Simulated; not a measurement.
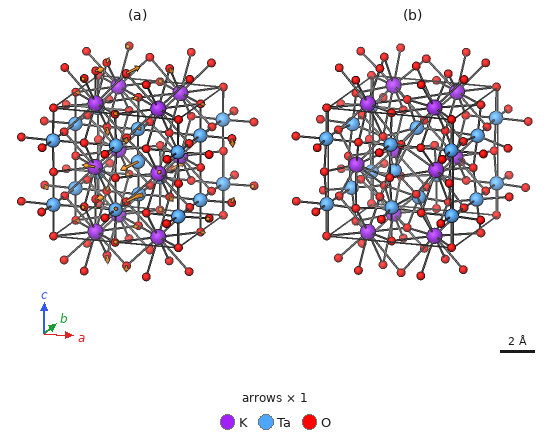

The structure of a defect cell of composition K₈Ta₉O₂₄ (cell charge +1) before (left) and after (right) a relaxation, at one scale. The orange arrows give the displacements, at their true length.

The picture is a ball-and-stick view of the cell of the calculation (origin shifted), seen slightly off an axis.

Computed with an electronic-structure code, DFT, PBEsol, PAW, plane waves.

The input:
```yaml
crystal:
  lattice:
    - [7.970878, 0.000000, 0.000000]
    - [0.000000, 7.970878, 0.000000]
    - [0.000000, 0.000000, 7.970878]
  atoms:
    - { symbol: K, position: [0.999795, 0.999595, 0.996307], spin: 0.2 }
    - { symbol: K, position: [0.996355, 0.996759, 0.500948], spin: 0.2 }
    - { symbol: K, position: [0.001433, 0.503164, 0.002236] }
    - { symbol: K, position: [0.002479, 0.501115, 0.507750] }
    - { symbol: K, position: [0.500672, 0.002063, 0.999170] }
    - { symbol: K, position: [0.502907, 0.997953, 0.496325] }
    - { symbol: K, position: [0.498257, 0.501843, 0.994566] }
    - { symbol: K, position: [0.497259, 0.501300, 0.502832] }
    - { symbol: Ta, position: [0.255282, 0.251089, 0.246892], spin: 0.2 }
    - { symbol: Ta, position: [0.251088, 0.246003, 0.756556], spin: 0.2 }
    - { symbol: Ta, position: [0.248928, 0.749572, 0.252927] }
    - { symbol: Ta, position: [0.251658, 0.753090, 0.751530] }
    - { symbol: Ta, position: [0.747278, 0.253242, 0.245786] }
    - { symbol: Ta, position: [0.748297, 0.250302, 0.749954] }
    - { symbol: Ta, position: [0.752669, 0.747383, 0.247198] }
    - { symbol: Ta, position: [0.749185, 0.747508, 0.747903] }
    - { symbol: Ta, position: [0.250418, 0.247003, 0.501166], spin: 0.2 }
    - { symbol: O, position: [0.254147, 0.247394, 0.002934] }
    - { symbol: O, position: [0.245903, 0.750271, 0.997238] }
    - { symbol: O, position: [0.249386, 0.747342, 0.500885] }
    - { symbol: O, position: [0.750832, 0.249732, 0.997600] }
    - { symbol: O, position: [0.751281, 0.248498, 0.501092] }
    - { symbol: O, position: [0.751433, 0.754822, 0.000342] }
    - { symbol: O, position: [0.754527, 0.746126, 0.503434] }
    - { symbol: O, position: [0.000642, 0.246518, 0.250198], spin: 0.2 }
    - { symbol: O, position: [0.000866, 0.251759, 0.748718] }
    - { symbol: O, position: [0.997456, 0.754900, 0.252212], spin: 0.2 }
    - { symbol: O, position: [0.998548, 0.749164, 0.751336] }
    - { symbol: O, position: [0.502607, 0.250229, 0.250012] }
    - { symbol: O, position: [0.497421, 0.254197, 0.748434] }
    - { symbol: O, position: [0.497671, 0.744715, 0.251123] }
    - { symbol: O, position: [0.495817, 0.749379, 0.750974] }
    - { symbol: O, position: [0.245542, 0.997765, 0.252281], spin: 0.2 }
    - { symbol: O, position: [0.247674, 0.001431, 0.750526] }
    - { symbol: O, position: [0.253854, 0.501867, 0.252347] }
    - { symbol: O, position: [0.253462, 0.502221, 0.747896] }
    - { symbol: O, position: [0.752814, 0.000717, 0.252851], spin: 0.2 }
    - { symbol: O, position: [0.747720, 0.001222, 0.750968] }
    - { symbol: O, position: [0.748054, 0.498803, 0.252957] }
    - { symbol: O, position: [0.752474, 0.497795, 0.755300] }
    - { symbol: O, position: [0.001749, 0.996198, 0.250415], spin: 0.2 }
  symmetry: { detect: false }
kpoints:
  mp_grid: { grid: [1, 1, 1], shift: [0.25, 0.25, 0.25] }
hamiltonian:
  xc: pbesol
total_charge: 1
magnetization:
  spin_polarized: true
scf:
  occupations: { method: fermi_dirac, width: 0.01 }
relax:
  f_tol: 0.03
  max_steps: 80
  escape_saddle: false
  adjacent_minimum: "off"
output:
  forces: true
  eigenvalues: true
  populations: true
  charged_corrections: { epsilon: 200 }
```

Run as
```bash
dft run in.yaml --threads 7 --pin off --max-ram 13300MiB --runs-dir r --events-out ev --progress --plain
```

> What changed between the two?

The largest move is that of Ta17, 1.33 Å along [−2 −3 −1]. Largest moves by element: Ta 1.33 Å, O 1.01 Å, K 0.84 Å. The cell stays as it was. Among the contacts that change: Ta17–O41 3.453 → 1.898 Å, K8–Ta17 2.825 → 4.131 Å, Ta11–Ta17 4.431 → 3.205 Å, K2–O33 2.806 → 4.003 Å. New near contacts form, among them: Ta11–O41 (2.78 → 1.98 Å), Ta17–O25 (2.82 → 2.09 Å), Ta17–O26 (2.80 → 2.27 Å), Ta17–O33 (2.81 → 2.07 Å). Near contacts open, among them: K1–O33 (2.83 → 3.86 Å), K2–O33 (2.81 → 4.00 Å). Bond angles that change, for instance: Ta9–Ta17–Ta10 178.6° → 105.6°, Ta17–Ta9–O18 177.8° → 114.8°, K1–O41–K2 178.1° → 123.7°. After 22 geometry steps the energy has fallen by 17.279 eV per cell of the calculation. Largest force component: 13 eV/Å at the start, 0.022 eV/Å at the end. The program noted that the starting moments weren't kept. Cost: 4.3 min on 7 threads of Arm Neoverse-V2, peak memory 1.9 GiB.

Limits of the set-up: the periodic images lie only 8.0 Å apart, so the values are limited by the cell's size; the cell is charged, on a uniform background, and energies carry no finite-size correction.
